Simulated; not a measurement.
Consider MnGa15As16.

MnGa15As16, 64 atoms, a = 11.49 Å, b = 11.49 Å, c = 11.49 Å, α = 90.00°, β = 90.00°, γ = 90.00°.

Space group I-43m; a generated structure, not necessarily the stable one; spin-polarised.

The calculation used DFT PBE, scalar-relativistic, plane waves, PAW.

### What will maps of the valence pseudo-density, electron localisation function and spin density show?

Mn–As (2.46 Å): ρ at the midpoint is about 0.48 e/Å³; the ELF peaks at about 0.75 between the atoms.
Ga–As (2.49 Å): the density is about 0.48 e/Å³ at the midpoint, with its minimum of 0.43 e/Å³ about 1.1 Å from Ga; the ELF peaks at about 0.75 between the atoms.
The largest spin moments sit on Mn: +3.6 μB (×2) in one cell of 64 atoms: parallel main moments, as the calculation's own cell holds one site of this kind. The cell of the calculation (32 atoms) carries 4.0 μB of net spin moment.

### Does the calculation make it a metal, or give it a gap?

It is gapless in this calculation (a metal or semimetal).

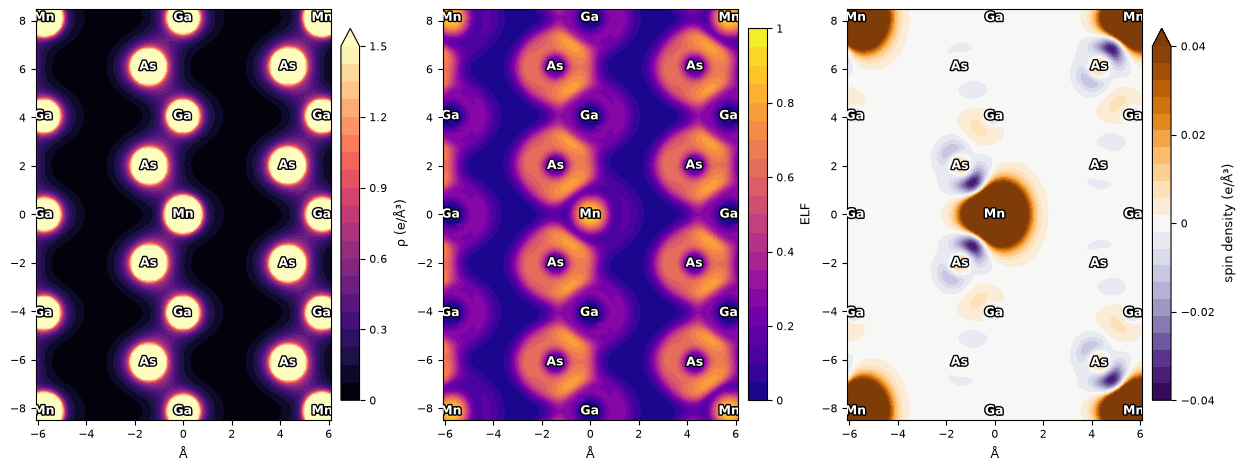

Computed valence pseudo-density, electron localisation function and spin density on the (11̄0) plane of the conventional cell, in this order. 

In a PAW calculation such maps are meaningful between the atoms, not at the nuclei.

Time and hardware: the run behind this (32 atoms in its input) took 3.1 min (wall time) on 8 threads of Intel Xeon Platinum 8488C (Sapphire Rapids), with a peak memory of 9.2 GiB. Launch command: `dft run input.yaml --threads 8 --pin off --max-ram 22528MiB --backend cpu --events-out ev --progress --plain --runs-dir out`. The host was shared, and the program was a development build.
